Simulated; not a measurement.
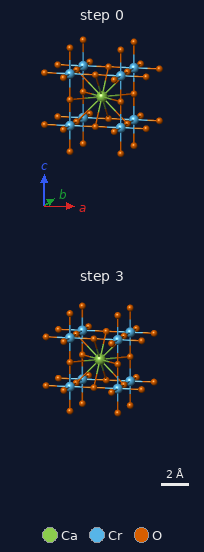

The structure of a crystal of CaCrO$_{3}$ (a generated structure, set up in Pm-3m) (coarse preliminary run) before (top) and after (bottom) a relaxation, at one scale.

Style: ball-and-stick. Shown: the cell of the calculation, slightly off an axis.

All numbers below come from DFT PBE, scalar-relativistic, plane waves, PAW. Settings: plane-wave cutoff 420 eV; k-point mesh 4 × 4 × 4; occupations gaussian; smearing width 0.1 eV; collinear spin; cell and atoms relaxed; force threshold 0.04 eV/Å; at most 70 steps.

What changed between the two?

No atom moves by more than 0.005 Å relative to the cell. Cell: a = b = c 4.007 → 3.769 Å (−5.9 %). Volume −16.8 %. Among the contacts that change: Ca–O 2.834 → 2.665 Å, Cr–O 2.004 → 1.885 Å. The space group stays Pm-3m (No. 221). Over 2 accepted moves (3 points after the start) the energy falls by 170 meV per atom. All forces vanish by symmetry, so only the cell relaxes. Pressure: −21.73 GPa at the start and −0.34 GPa at the end. At 1 point the geometry stayed and the basis and grid were re-selected for the new cell (energy shift of 3.4 meV per atom at most each time). The run may lie on a higher electronic state than the lowest, so the end point isn't shown to be the ground-state structure. The run took 25 s on 1 thread of AMD EPYC 7R43 64-Core Processor (Zen 3), with other jobs on the host, peak memory 0.44 GiB.

Limits of the set-up: the k-point mesh may be coarse for a cell with partly filled bands.
